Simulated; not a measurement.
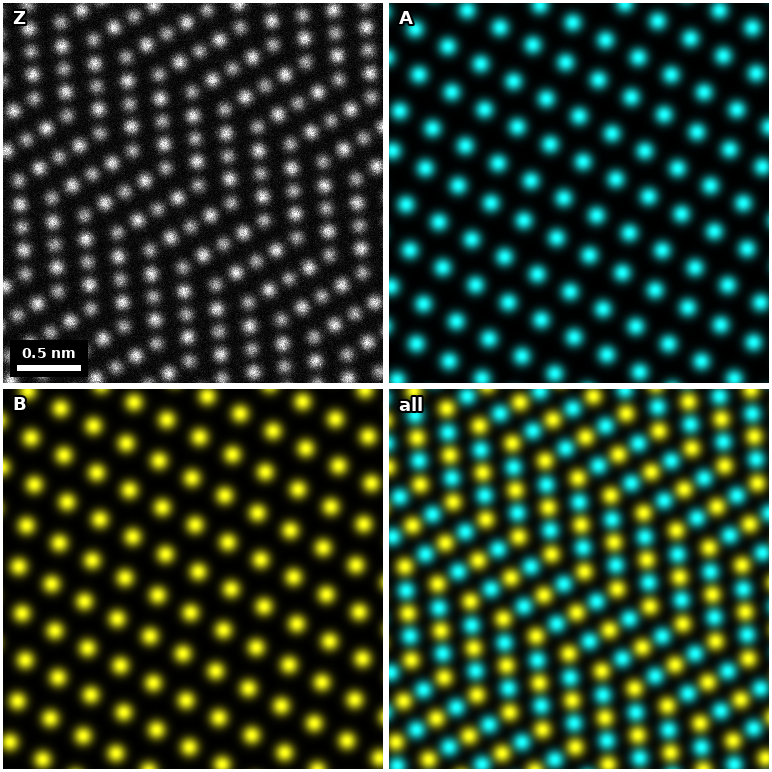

NiSe (P6_3/mmc, No. 194) along [100]. Panel Z: Simulation: incoherent imaging, intensity Z^1.6 per atom, probe width 0.90 Å, thin sample. The probe carries 15 % of its weight in a tail 2.5 times as wide. Shot noise was added. The other panels are simulated element maps (the number of atoms of one element along the beam, blurred by 1.2 Å; each on its own scale, no channelling); the last overlays them. Structure: the geometry relaxed with DFT PBE, scalar-relativistic, plane waves, PAW; the starting structure was generated, so it need not be a known form of this composition.

```yaml
crystal:
  lattice:
    - [3.38649, 0.00000, 0.00000]
    - [-1.69324, 2.93278, 0.00000]
    - [0.00000, 0.00000, 12.57269]
  atoms:
    - { symbol: Ni, position: [0.00000, 0.00000, 0.00000] }
    - { symbol: Se, position: [0.66667, 0.33333, 0.12077] }
    - { symbol: Ni, position: [0.33333, 0.66667, 0.25000] }
    - { symbol: Se, position: [0.66667, 0.33333, 0.37923] }
    - { symbol: Ni, position: [0.00000, 0.00000, 0.50000] }
    - { symbol: Se, position: [0.33333, 0.66667, 0.62077] }
    - { symbol: Ni, position: [0.66667, 0.33333, 0.75000] }
    - { symbol: Se, position: [0.33333, 0.66667, 0.87923] }
```

> Which element does each lettered map show?

A: Se, B: Ni. The projected cell (2.93 × 12.57 Å, 90°) holds 8 columns: 4 of Ni and 4 of Se. No column is shared by two of the mapped elements.

Cost: the PBE cell relaxation behind this (8 atoms in its input) took 31 s of wall time on 2 threads of AMD EPYC 9R45 (Zen 5), with a peak memory of 0.71 GiB. Command: `dft run input.yaml --threads 2 --pin off --max-ram 4096MiB --backend cpu --events-out ev --progress --plain --runs-dir out`. The host was shared, and the program was a development build.
